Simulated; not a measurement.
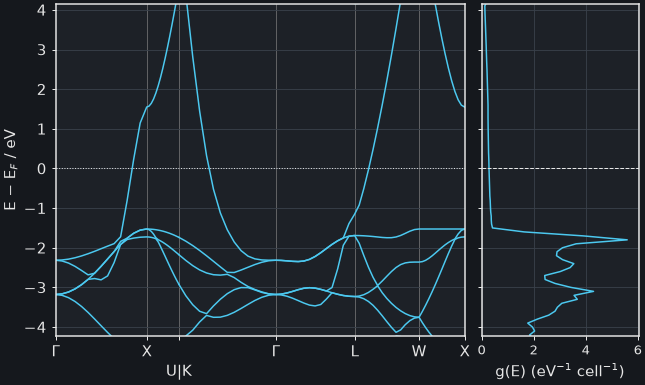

Band structure and density of states. Energies are counted from the Fermi level.

**Which of these calculations gave it?**
A. Cu, space group Fm-3m, 1 atom in the cell, fcc type; r2SCAN
B. In, space group I4/mmm (No. 139), 1 atom in the cell, bct type; PBE+SOC
C. Se, space group P3_121 (No. 152), 3 atoms in the cell, trigonal type; PBE+SOC

A. A metal: 1 band crosses the Fermi level along this path. Bands cross the Fermi level on Γ–X, K–Γ and L–W, and not on X–U, Γ–L and W–X. At X the nearest levels lie 1.53 eV below and 1.55 eV above the Fermi level. A face-centred cubic lattice: the path Γ–X–U|K–Γ–L–W–X runs through the special points of its Brillouin zone.

DFT r2SCAN, scalar-relativistic, plane waves, PAW, no spin polarisation, 20×20×20 k mesh, 500 eV cutoff, Gaussian smearing of 0.05 eV.

Time and hardware: 3 timed runs behind this took 18 to 81 s of wall time each, on 2 to 8 threads (processor not recorded). The program was a development build.
